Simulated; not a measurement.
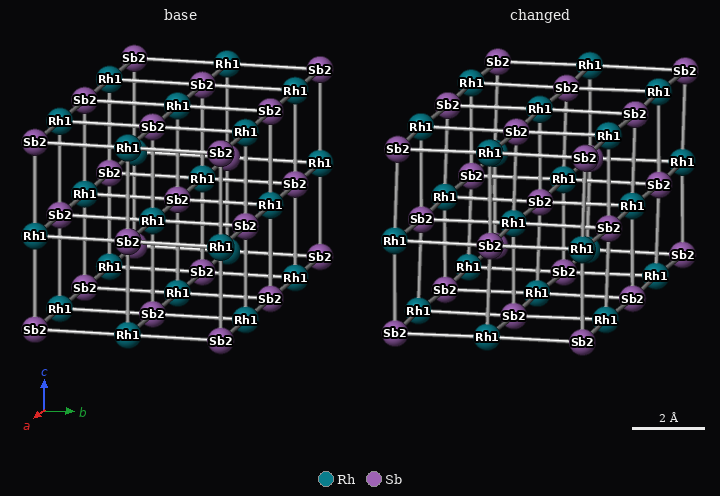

Left: a crystal of SbRh (built on the rocksalt type). Right: the same structure after one change, at the same scale. The picture is a ball-and-stick view of the conventional cell (4 times the calculation's cell), repeated 2 × 1 × 1 with one cell outlined, seen slightly off an axis. Lengths and directions refer to the drawn axes.

Method: DFT r2SCAN, scalar-relativistic, plane waves, PAW. Set-up: plane-wave cutoff 500 eV; k-point mesh 12 × 12 × 12; occupations gaussian; smearing width 0.05 eV; no spin polarisation.

What distinguishes the right structure from the left one?

The cell is strained by +1.5 % along [1 −2 −1], +0.5 % along [2 1 0], −2.5 % along [−1 1 −3] (volume −0.5 %) and atoms are displaced by 0.03 Å relative to the cell: Rh1 0.03 Å roughly along [−1 −3 1], Sb2 0.03 Å roughly along [1 3 −1]. No relaxation follows.

What does the change do?

Among the bonded contacts that change: Rh–Sb 2.693 → 2.630 to 2.770 Å. The space group (tolerance 0.01 Å) goes from Fm-3m (No. 225) to P1 (No. 1). Energy change: +5.2 meV per atom. Pressure: 0.0 GPa before, 1.0 GPa after. The principal stresses (compression positive) are 3.8 GPa along c, −0.3 GPa along a, −0.5 GPa along b. The largest forces, 0.088 eV/Å, act on Rh1 and Sb2; on Rh1 it points roughly along [0 2 −3]. It is metallic before and after.

Of two timed runs behind this (r2SCAN single point; inputs of 2 atoms), the shorter took 6.2 s of wall time and the longer 1.8 min, on 2 threads of Arm Neoverse N1. Launch command: `dft run input.yaml --threads 2 --pin off --max-ram 2662MiB --backend cpu --events-out ev --progress --plain --runs-dir out`. The hosts were shared with other jobs. The program was a development build.
